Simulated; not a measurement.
# armchair BAs nanoribbon (N = 8, H edges): bands under strain

What gap, if any, does the armchair BAs nanoribbon (N = 8, H edges) have, and how does it change under strain?

Calculated with an electronic-structure code; DFT PBE, plane waves, PAW; relaxation of a wire's period, in the first sound run; inputs show where later runs differ.

## 1. Set-up

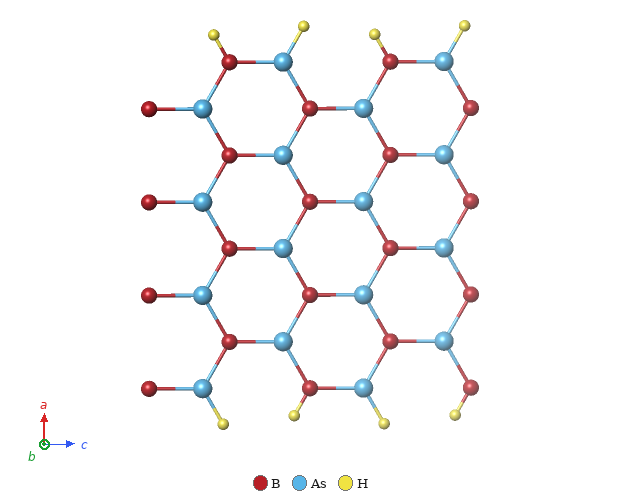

The starting structure, seen from the side, with the c axis across the page (boron red, arsenic blue, hydrogen yellow). 1×1×2 cells are drawn. Some periodic images of atoms are drawn too.

The cell holds 20 atoms: 8 B, 8 As and 4 H. Cell: a = 21.480 Å, b = 7.000 Å, c = 5.880 Å, α = 90.0°, β = 90.0°, γ = 90.0°. Vacuum lies along a and b. The structure's axis is c.

## 2. Relaxing the period

Band widths follow the bond lengths, so the wire is relaxed first. The atoms and the third cell vector are free; the box across stays fixed as vacuum. A Fermi-Dirac smearing is set since the result may be a metal. The pressure printed is a third of the stress's trace over the whole box, vacuum included; only the stress along the axis is relaxed.

File input.yaml:

```yaml
crystal:
  lattice:
    - [21.48, 0.0, 0.0]
    - [0.0, 7.0, 0.0]
    - [0.0, 0.0, 5.88]
  atoms:
    - { symbol: B, position: [0.223418906, 0.5, 0.0] }
    - { symbol: B, position: [0.381464511, 0.5, 0.0] }
    - { symbol: B, position: [0.539510115, 0.5, 0.0] }
    - { symbol: B, position: [0.697555719, 0.5, 0.0] }
    - { symbol: As, position: [0.223418906, 0.5, 0.333333333] }
    - { symbol: As, position: [0.381464511, 0.5, 0.333333333] }
    - { symbol: As, position: [0.539510115, 0.5, 0.333333333] }
    - { symbol: As, position: [0.697555719, 0.5, 0.333333333] }
    - { symbol: H, position: [0.822943941, 0.5, 0.402210884] }
    - { symbol: H, position: [0.162942272, 0.5, 0.460884354] }
    - { symbol: B, position: [0.302441708, 0.5, 0.5] }
    - { symbol: B, position: [0.460487313, 0.5, 0.5] }
    - { symbol: B, position: [0.618532917, 0.5, 0.5] }
    - { symbol: B, position: [0.776578522, 0.5, 0.5] }
    - { symbol: As, position: [0.302441708, 0.5, 0.833333333] }
    - { symbol: As, position: [0.460487313, 0.5, 0.833333333] }
    - { symbol: As, position: [0.618532917, 0.5, 0.833333333] }
    - { symbol: As, position: [0.776578522, 0.5, 0.833333333] }
    - { symbol: H, position: [0.177053487, 0.5, 0.902210884] }
    - { symbol: H, position: [0.837055156, 0.5, 0.960884354] }
kpoints:
  mp_grid: { grid: [1, 1, 14] }
scf:
  occupations: { method: fermi_dirac, width: 0.05 }
hamiltonian:
  xc: pbe
relax:
  cell: { fix: [a, b, alpha, beta, gamma] }
  max_steps: 45
  f_tol: 0.03
```

Run with:

```console
$ dft run input.yaml --threads 4 --pin off --max-ram 16384MiB --backend cpu --events-out ev --progress --plain --runs-dir out
```

Numbers of over 12 decimals in the logs are rounded to 6 here.

What it wrote:

```text
Engine: dft, aarch64-unknown-linux-gnu
Pseudopotentials: kind: paw
Pseudopotential: B, paw, valence charge 3, recommended cutoff 420 eV (normal), B.paw
Pseudopotential: As, paw, valence charge 15, recommended cutoff 420 eV (normal), As.paw
Pseudopotential: H, paw, valence charge 1, recommended cutoff 420 eV (normal), H.paw
Functional definition: PBE
  parameter kappa = 0.804
  parameter beta = 0.066725
  exchange = pbe_x(kappa = kappa, mu = beta*pi^2/3)
  correlation = pbe_c(beta = beta)
Crystal: 20 atoms, lattice volume = 884.117 Å³
Basis set: ecut = 420 eV, 17263 PW (Γ), exchange–correlation on 288×96×80 points (8 copies of the dense FFT grid, shifted against one another)
Bands: 94, of which v1, the nominal top of the filled ones, is band 74 counted from 1 (73 counted from 0)
Symmetry: 4 space group operations
Space group: Pmc21 (ITA 26), of the structure as read, at distance tolerance 9.6e-5 Å
k-points: 8 of 14 (time reversal used)
Non-local potential: B, projectors of the file, l = 0: 2, l = 1: 2, l = 2: 1
Non-local potential: As, projectors of the file, l = 0: 2, l = 1: 2, l = 2: 3, l = 3: 1
Non-local potential: H, projectors of the file, l = 0: 2, l = 1: 1
PAW form: soft (Blöchl's): semilocal exchange-correlation on the pseudo side does not see the compensation charge
PAW one-centre angular grid: B, 110 points (default); XC on 64 Gauss nodes
PAW one-centre angular grid: As, 590 points (default); XC on 64 Gauss nodes
PAW one-centre angular grid: H, 110 points (default); XC on 64 Gauss nodes
Initial density: superposition of atomic densities (neutral atoms: chi_scale 0, normalization atom), corrected by the library's trained network
Initial wavefunctions: pseudopotential atomic-orbital guess
Functional: x = pbe(κ = 0.804, μ = 0.219515), c = pbe(β = 0.066725)
SCF iter   1: F=—  HF=-40153.056268 eV  |F-HF|=—  |Δ(HF+E_count)|=         —  Δρ=1.72e-3  dr2=6.20e-2  ethr=1.77e-3  ⟨swp⟩=6.1  Hψ=2965  notcnv=0  defer=29
preconditioner: auto → Resta (q_TF=auto, 2.025 Å⁻¹)  ε∞=2.2  [insulator: Δε(μ)=0.895 eV  Ē_g=9.480 eV  σ=0.050 eV  W_gap=1.00  n_scr=118 (ndim 8)  ℏωp=10.3 eV  f_vac=0.595  D(μ)=0.00/eV (n_scr^D=0)  ε∞_Penn≈2.2  vacuum switching on, ρ_ref=6.5e-3 e/Å³]
SCF iter   2: F=—  HF=-40153.078854 eV  |F-HF|=—  |Δ(HF+E_count)|=   2.26e-2  Δρ=8.87e-4  dr2=2.36e-2  ethr=4.19e-5  ⟨swp⟩=3.0  Hψ=1131  notcnv=0  defer=92
SCF iter   3: F=—  HF=-40153.082886 eV  |F-HF|=—  |Δ(HF+E_count)|=   4.03e-3  Δρ=5.24e-4  dr2=1.03e-2  ethr=1.59e-5  ⟨swp⟩=2.2  Hψ=879  notcnv=0  defer=92
SCF iter   4: F=—  HF=-40153.083810 eV  |F-HF|=—  |Δ(HF+E_count)|=   9.24e-4  Δρ=1.83e-4  dr2=6.07e-4  ethr=6.96e-6  ⟨swp⟩=2.0  Hψ=845  notcnv=0  defer=92
SCF iter   5: F=—  HF=-40153.084401 eV  |F-HF|=—  |Δ(HF+E_count)|=   5.92e-4  Δρ=5.94e-5  dr2=4.72e-5  ethr=4.10e-7  ⟨swp⟩=2.2  Hψ=907  notcnv=0  defer=92
SCF iter   6: F=—  HF=-40153.084463 eV  |F-HF|=—  |Δ(HF+E_count)|=   6.22e-5  Δρ=2.47e-5  dr2=6.57e-6  ethr=3.19e-8  ⟨swp⟩=2.0  Hψ=979  notcnv=0  defer=92
SCF iter   7: F=—  HF=-40153.084498 eV  |F-HF|=—  |Δ(HF+E_count)|=   3.50e-5  Δρ=7.61e-6  dr2=5.99e-7  ethr=4.44e-9  ⟨swp⟩=2.0  Hψ=932  notcnv=0  defer=92
SCF iter   8: F=-40153.084501 eV  HF=-40153.084501 eV  |F-HF|=4.12e-9  |Δ(HF+E_count)|=   2.61e-6  Δρ=2.44e-6  dr2=7.72e-8  ethr=6.76e-11  ⟨swp⟩=5.0  Hψ=2398  notcnv=0
SCF 1 converged in 8 iterations: F = -40153.084501 eV  dr2 = 7.72e-8
  greatest PAW one-centre occupation: 0.999 electrons in one spin orbital (limit 2), on the As atom at site 16 (counted from 0), in its partial waves of l = 2
relax step   1: F+E_penalty+E_count = -40153.08450110 eV  Δ(F+E_penalty+E_count) = +0.000e0 eV  max|allowed force component| = 1.085e0 eV/Å  Δτ_max = 0.0000 Å  P = -0.212 GPa  Ω = 884.117 Å³  fix = [a, b, alpha, beta, gamma]  reactions: a -0.427, b +0.400 GPa  (8 SCF iters, dr2 threshold 1.00e-7 eV, accepted)
Crystal: 20 atoms, lattice volume = 885.690 Å³
Basis set: ecut = 420 eV, 17279 PW (Γ), exchange–correlation on 288×96×80 points (8 copies of the dense FFT grid, shifted against one another)
Initial density: handed on by an earlier stage of this run
Initial wavefunctions: those handed on with the density
iter 1 solved again at ethr=7.28e-5 eV; its pass at ethr=3.10e-3 eV (dr2=1.08e-1 eV) is discarded
SCF iter   1: F=—  HF=-40153.256685 eV  |F-HF|=—  |Δ(HF+E_count)|=         —  Δρ=4.73e-3  dr2=1.11e-1  ethr=7.28e-5  ⟨swp⟩=4.0  Hψ=3305  notcnv=0
preconditioner: auto → Resta (q_TF=auto, 2.025 Å⁻¹)  ε∞=2.2  [insulator: Δε(μ)=0.842 eV  Ē_g=9.557 eV  σ=0.050 eV  W_gap=1.00  n_scr=118 (ndim 8)  ℏωp=10.3 eV  f_vac=0.591  D(μ)=0.00/eV (n_scr^D=0)  ε∞_Penn≈2.2  vacuum switching on, ρ_ref=6.6e-3 e/Å³]
SCF iter   2: F=—  HF=-40153.240738 eV  |F-HF|=—  |Δ(HF+E_count)|=   1.59e-2  Δρ=2.37e-3  dr2=2.63e-2  ethr=7.28e-5  ⟨swp⟩=2.1  Hψ=870  notcnv=0
SCF iter   3: F=—  HF=-40153.239267 eV  |F-HF|=—  |Δ(HF+E_count)|=   1.47e-3  Δρ=4.78e-4  dr2=5.22e-3  ethr=1.78e-5  ⟨swp⟩=2.0  Hψ=1148  notcnv=0
SCF iter   4: F=—  HF=-40153.238173 eV  |F-HF|=—  |Δ(HF+E_count)|=   1.09e-3  Δρ=1.21e-4  dr2=1.11e-4  ethr=3.53e-6  ⟨swp⟩=2.0  Hψ=969  notcnv=0
SCF iter   5: F=—  HF=-40153.238231 eV  |F-HF|=—  |Δ(HF+E_count)|=   5.79e-5  Δρ=3.71e-5  dr2=3.61e-5  ethr=7.47e-8  ⟨swp⟩=2.0  Hψ=1022  notcnv=0
SCF iter   6: F=—  HF=-40153.238225 eV  |F-HF|=—  |Δ(HF+E_count)|=   5.19e-6  Δρ=1.46e-5  dr2=7.96e-6  ethr=2.44e-8  ⟨swp⟩=2.0  Hψ=939  notcnv=0
SCF iter   7: F=-40153.238224 eV  HF=-40153.238225 eV  |F-HF|=2.87e-7  |Δ(HF+E_count)|=   9.60e-7  Δρ=6.95e-6  dr2=8.03e-7  ethr=1.35e-9  ⟨swp⟩=5.0  Hψ=2228  notcnv=0
SCF 2 converged in 7 iterations: F = -40153.238224 eV  dr2 = 8.03e-7
  greatest PAW one-centre occupation: 0.999 electrons in one spin orbital (limit 2), on the As atom at site 17 (counted from 0), in its partial waves of l = 2
relax step   2: F+E_penalty+E_count = -40153.23822421 eV  Δ(F+E_penalty+E_count) = -1.537e-1 eV  max|allowed force component| = 4.815e-1 eV/Å  Δτ_max = 0.1201 Å  P = +0.013 GPa  Ω = 885.690 Å³  energy of the carried Pulay correction = -3.375e-4 eV  fix = [a, b, alpha, beta, gamma]  reactions: a +0.029, b +0.393 GPa  (7 SCF iters, dr2 threshold 2.00e-6 eV, accepted)
Crystal: 20 atoms, lattice volume = 883.248 Å³
Basis set: ecut = 420 eV, 17231 PW (Γ), exchange–correlation on 288×96×80 points (8 copies of the dense FFT grid, shifted against one another)
iter 1 solved again at ethr=8.29e-6 eV; its pass at ethr=3.10e-3 eV (dr2=1.23e-2 eV) is discarded
SCF iter   1: F=—  HF=-40153.264078 eV  |F-HF|=—  |Δ(HF+E_count)|=         —  Δρ=1.42e-3  dr2=1.36e-2  ethr=8.29e-6  ⟨swp⟩=3.4  Hψ=2800  notcnv=0
preconditioner: auto → Resta (q_TF=auto, 2.026 Å⁻¹)  ε∞=2.2  [insulator: Δε(μ)=0.849 eV  Ē_g=9.567 eV  σ=0.050 eV  W_gap=1.00  n_scr=118 (ndim 8)  ℏωp=10.3 eV  f_vac=0.589  D(μ)=0.00/eV (n_scr^D=0)  ε∞_Penn≈2.2  vacuum switching on, ρ_ref=6.6e-3 e/Å³]
SCF iter   2: F=—  HF=-40153.261099 eV  |F-HF|=—  |Δ(HF+E_count)|=   2.98e-3  Δρ=6.79e-4  dr2=2.25e-3  ethr=8.29e-6  ⟨swp⟩=2.0  Hψ=953  notcnv=0
SCF iter   3: F=—  HF=-40153.260836 eV  |F-HF|=—  |Δ(HF+E_count)|=   2.63e-4  Δρ=1.68e-4  dr2=5.13e-4  ethr=1.52e-6  ⟨swp⟩=2.0  Hψ=959  notcnv=0
SCF iter   4: F=—  HF=-40153.260822 eV  |F-HF|=—  |Δ(HF+E_count)|=   1.39e-5  Δρ=7.13e-5  dr2=2.41e-4  ethr=3.47e-7  ⟨swp⟩=2.0  Hψ=920  notcnv=0
SCF iter   5: F=—  HF=-40153.260789 eV  |F-HF|=—  |Δ(HF+E_count)|=   3.28e-5  Δρ=2.70e-5  dr2=5.06e-6  ethr=1.63e-7  ⟨swp⟩=2.0  Hψ=785  notcnv=0
SCF iter   6: F=-40153.260790 eV  HF=-40153.260790 eV  |F-HF|=6.59e-8  |Δ(HF+E_count)|=   6.33e-7  Δρ=8.40e-6  dr2=6.23e-7  ethr=1.35e-9  ⟨swp⟩=5.0  Hψ=2300  notcnv=0
SCF 3 converged in 6 iterations: F = -40153.260790 eV  dr2 = 6.23e-7
  greatest PAW one-centre occupation: 0.999 electrons in one spin orbital (limit 2), on the As atom at site 4 (counted from 0), in its partial waves of l = 2
relax step   3: F+E_penalty+E_count = -40153.26078979 eV  Δ(F+E_penalty+E_count) = -2.257e-2 eV  max|allowed force component| = 1.059e-1 eV/Å  Δτ_max = 0.0249 Å  P = +0.108 GPa  Ω = 883.248 Å³  energy of the carried Pulay correction = +1.866e-4 eV  fix = [a, b, alpha, beta, gamma]  reactions: a -0.027, b +0.393 GPa  (6 SCF iters, dr2 threshold 2.00e-6 eV, accepted)
[...]
relax step   4: F+E_penalty+E_count = -40153.26176088 eV  Δ(F+E_penalty+E_count) = -9.711e-4 eV  max|allowed force component| = 4.359e-3 eV/Å  Δτ_max = 0.0051 Å  P = +0.130 GPa  Ω = 883.187 Å³  energy of the carried Pulay correction = +1.998e-4 eV  fix = [a, b, alpha, beta, gamma]  reactions: a -0.003, b +0.392 GPa  (5 SCF iters, dr2 threshold 7.01e-7 eV, accepted)
Initial wavefunctions: pseudopotential atomic-orbital guess (no wavefunctions were taken with the density)
iter 1 solved again at ethr=7.36e-8 eV; its pass at ethr=3.10e-3 eV (dr2=1.09e-4 eV) is discarded
SCF iter   1: F=—  HF=-40153.261500 eV  |F-HF|=—  |Δ(HF+E_count)|=         —  Δρ=5.12e-6  dr2=5.14e-7  ethr=7.36e-8  ⟨swp⟩=3.8  Hψ=5086  notcnv=0
preconditioner: auto → Resta (q_TF=auto, 2.026 Å⁻¹)  ε∞=2.2  [insulator: Δε(μ)=0.859 eV  Ē_g=9.567 eV  σ=0.050 eV  W_gap=1.00  n_scr=118 (ndim 8)  ℏωp=10.3 eV  f_vac=0.590  D(μ)=0.00/eV (n_scr^D=0)  ε∞_Penn≈2.2  vacuum switching on, ρ_ref=6.6e-3 e/Å³]
SCF iter   2: F=—  HF=-40153.261532 eV  |F-HF|=—  |Δ(HF+E_count)|=   3.17e-5  Δρ=3.36e-6  dr2=3.95e-7  ethr=3.47e-10  ⟨swp⟩=2.9  Hψ=1411  notcnv=0
SCF iter   3: F=—  HF=-40153.261532 eV  |F-HF|=—  |Δ(HF+E_count)|=   4.21e-8  Δρ=2.14e-6  dr2=3.54e-8  ethr=2.67e-10  ⟨swp⟩=2.0  Hψ=826  notcnv=0
SCF iter   4: F=—  HF=-40153.261532 eV  |F-HF|=—  |Δ(HF+E_count)|=   1.68e-8  Δρ=5.51e-7  dr2=2.74e-9  ethr=2.39e-11  ⟨swp⟩=2.0  Hψ=956  notcnv=0
SCF iter   5: F=-40153.261532 eV  HF=-40153.261532 eV  |F-HF|=1.16e-10  |Δ(HF+E_count)|=   1.04e-9  Δρ=1.32e-7  dr2=1.51e-10  ethr=1.00e-12  ⟨swp⟩=3.0  Hψ=2776  notcnv=0
SCF 5 converged in 5 iterations: F = -40153.261532 eV  dr2 = 1.51e-10
relax step   5: F+E_penalty+E_count = -40153.26153183 eV  Δ(F+E_penalty+E_count) = +2.291e-4 eV  max|allowed force component| = 4.348e-3 eV/Å  Δτ_max = 0.0000 Å  P = +0.130 GPa  Ω = 883.187 Å³  fix = [a, b, alpha, beta, gamma]  reactions: a -0.004, b +0.392 GPa  stress off target by 6.11e-4 GPa on what of the cell is left free  SCF on the basis re-selected at this cell (its energy is not comparable with the rows above)  (5 SCF iters)
basis re-selected at this cell: Δ(F+E_penalty+E_count) = +2.291e-4 eV, ΔP = -0.001 GPa vs the last step (what re-selecting the basis moved, of the pressure what is left beyond the Pulay correction that the steps carried, after the strain that the cell walked since its last selection, with what the two solves' SCF thresholds leave and, on support functions, any second-order correction that the steps lacked; it is no m [...]
SCF converged after 5 iterations
Free energy (F): -40153.261532 eV
Harris-Foulkes:  -40153.261532 eV  (|F-HF|=1.16e-10)
Internal energy: -40153.261500 eV  (E = F + TS)
E sigma→0 (E₀):  -40153.261516 eV
Entropy (-TS):   -0.000032 eV (-0.002 meV/atom)
Fermi energy:    -0.323638 eV
--- Per-component energies (eV) ---
  E_band       = -3354.386459
  E_kinetic    = 1247.816772
  E_local      = -50651.943087  (includes V_loc(G=0)·N_el)
  E_nonlocal   = -5253.785433
  E_hartree    = 25227.653665
  E_xc         = -912.274787
  E_vxc        = -966.315131  (∫ρ·V_xc dr)
  E_paw        = -15323.618341  (= ΣΔE_a)
  E_vpaw       = 1814.537957  (= ΣTr[D̂ρ^β])
  E_aug_tail   = -0.004928  (compensation charges beyond the density's cutoff)
  E_ewald      = 5512.894639
  E_smearing   = -0.000032  (= −TS)
  E_closure    = 0.000000  (closes the sum)
  Σ components = -40153.261532   (vs F -40153.261532, Δ=0.00e0)
--- Forces (eV/Å), atoms counted from 1 ---
  atom   1  B     -0.00106733    -0.00000000     0.00021987
  atom   2  B     -0.00002039    -0.00000000     0.00043491
  atom   3  B     -0.00150933     0.00000000    -0.00096457
  atom   4  B     -0.00279460     0.00000000    -0.00137252
  atom   5  As    -0.00392701    -0.00000000     0.00054486
  atom   6  As    -0.00126813     0.00000000    -0.00011996
  atom   7  As     0.00151394    -0.00000000     0.00014398
  atom   8  As    -0.00037756    -0.00000000     0.00059048
  atom   9  H      0.00011936    -0.00000000     0.00160612
  atom  10  H      0.00434792     0.00000000    -0.00108505
  atom  11  B      0.00279460     0.00000000    -0.00137252
  atom  12  B      0.00150933     0.00000000    -0.00096457
  atom  13  B      0.00002039    -0.00000000     0.00043491
  atom  14  B      0.00106733    -0.00000000     0.00021987
  atom  15  As     0.00037756    -0.00000000     0.00059048
  atom  16  As    -0.00151394    -0.00000000     0.00014398
  atom  17  As     0.00126813     0.00000000    -0.00011996
  atom  18  As     0.00392701    -0.00000000     0.00054486
  atom  19  H     -0.00011936    -0.00000000     0.00160612
  atom  20  H     -0.00434792     0.00000000    -0.00108505
  max |Σ_I F_I| component: 3.76e-6 eV/Å
--- Stress (GPa, compression-positive) ---
       -0.003724      -0.000000      -0.000000
       -0.000000       0.391719      -0.000000
       -0.000000      -0.000000       0.000611
  P = ⅓ Tr σ = 0.1295 GPa (1.295 kbar)
--- Relaxed structure (4 steps of the walk, 4 accepted, 1 SCFs on fresh bases) ---
  F+E_penalty+E_count = -40153.26153183 eV   max|allowed force component| = 4.348e-3 eV/Å   (the final SCF, on the basis selected at the relaxed cell)
  cell:  # Å, volume = 883.1866 Å³
    - [21.48, 0, 0]
    - [0, 7.0, 0]
    - [0, 0, 5.873813]
  atoms:
    - { symbol: B, position: [0.223904, 0.5, -0.000528103] }
    - { symbol: B, position: [0.381671, 0.5, 0.00199259] }
    - { symbol: B, position: [0.539175, 0.5, 0.00288281] }
    - { symbol: B, position: [0.696405, 0.5, 0.00337282] }
    - { symbol: As, position: [0.227871, 0.5, 0.324221] }
    - { symbol: As, position: [0.382076, 0.5, 0.335236] }
    - { symbol: As, position: [0.539400, 0.5, 0.335760] }
    - { symbol: As, position: [0.697139, 0.5, 0.337085] }
    - { symbol: H, position: [0.824853, 0.5, 0.402105] }
    - { symbol: H, position: [0.167646, 0.5, 0.454300] }
    - { symbol: B, position: [0.303595, 0.5, 0.503373] }
    - { symbol: B, position: [0.460825, 0.5, 0.502883] }
    - { symbol: B, position: [0.618329, 0.5, 0.501993] }
    - { symbol: B, position: [0.776096, 0.5, 0.499472] }
    - { symbol: As, position: [0.302861, 0.5, 0.837085] }
    - { symbol: As, position: [0.460600, 0.5, 0.835760] }
    - { symbol: As, position: [0.617924, 0.5, 0.835236] }
    - { symbol: As, position: [0.772129, 0.5, 0.824221] }
    - { symbol: H, position: [0.175147, 0.5, 0.902105] }
    - { symbol: H, position: [0.832354, 0.5, 0.954300] }
```

It took 77 s on 4 threads of Arm Neoverse V1, shared host; peak memory 1.9 GiB.

Step by step:

```csv
step,energy less that of the first step (eV),largest force component (eV/Å),pressure (GPa),volume (Å³)
1,0.0000,1.0846,-0.21,884.12
2,-0.1537,0.4815,0.01,885.69
3,-0.1763,0.1059,0.11,883.25
4,-0.1773,0.0044,0.13,883.19
5*,-0.1770,0.0043,0.13,883.19
```

Relaxation steps marked * repeat the geometry before them on a plane-wave basis chosen anew for their cell, so energy and pressure can jump there.

Forces are held to the 4 operations that the run works with; a distortion that breaks them can't arise in this run.

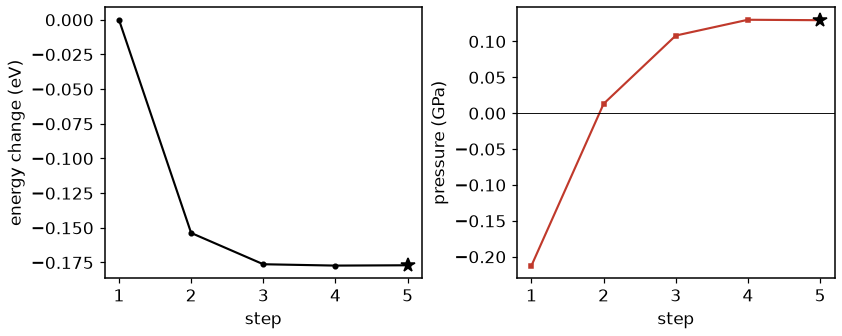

Energy and pressure along the relaxation. Stars mark steps on a basis chosen anew.

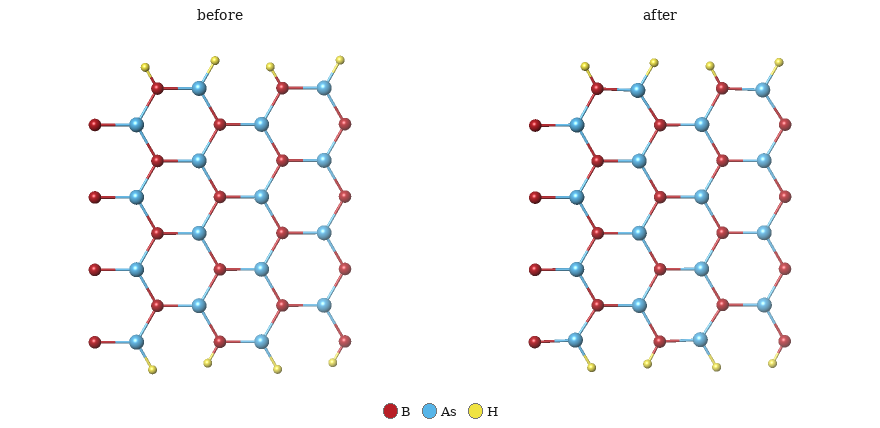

Before and after, at one scale.

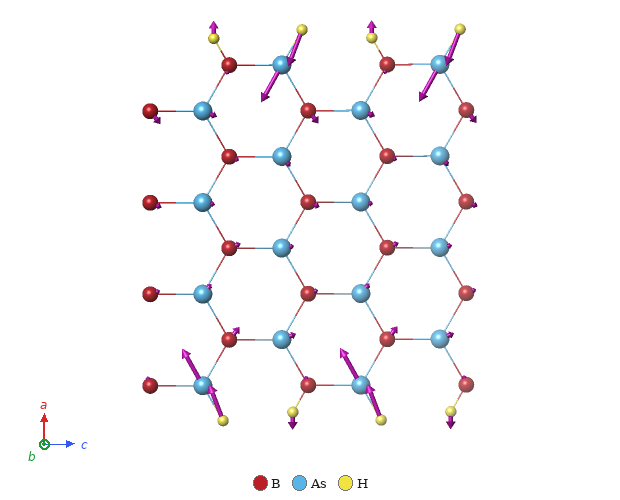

Displacements in the relaxation, exaggerated, measured against the changing cell; the longest in the cell stands for 0.11 Å. 1×1×2 cells are drawn. Some periodic images of atoms are drawn too.

```csv
cell as run,before,after,change
c (Å),5.880,5.874,-0.1 %
```

The atoms that moved most (Å, along periodic axes as changes of fractional coordinates times the final cell, across vacuum about the mean position):

```csv
atom,dx,dy,dz,length
As18,-0.096,0.000,-0.054,0.110
As5,0.096,0.000,-0.054,0.110
H20,-0.101,0.000,-0.039,0.108
H10,0.101,0.000,-0.039,0.108
H19,-0.041,0.000,-0.001,0.041
H9,0.041,0.000,-0.001,0.041
B11,0.025,0.000,0.020,0.032
B4,-0.025,0.000,0.020,0.032
```

This step gave:

* cell length along the wire: 5.874 Å

The cell's length comes to 5.874 Å with spin left out.

(Continued in part 2 of 3.)

[Logs are printed without paths, hosts, clocks, repeated set-up lines and the standing remarks that a program may print on its own settings, such as how far it seeks lower states.]

[Hosts, paths, dates, database ids (printed as entryN), source tags and the programs' standing remarks are cut or masked in the printed files.]
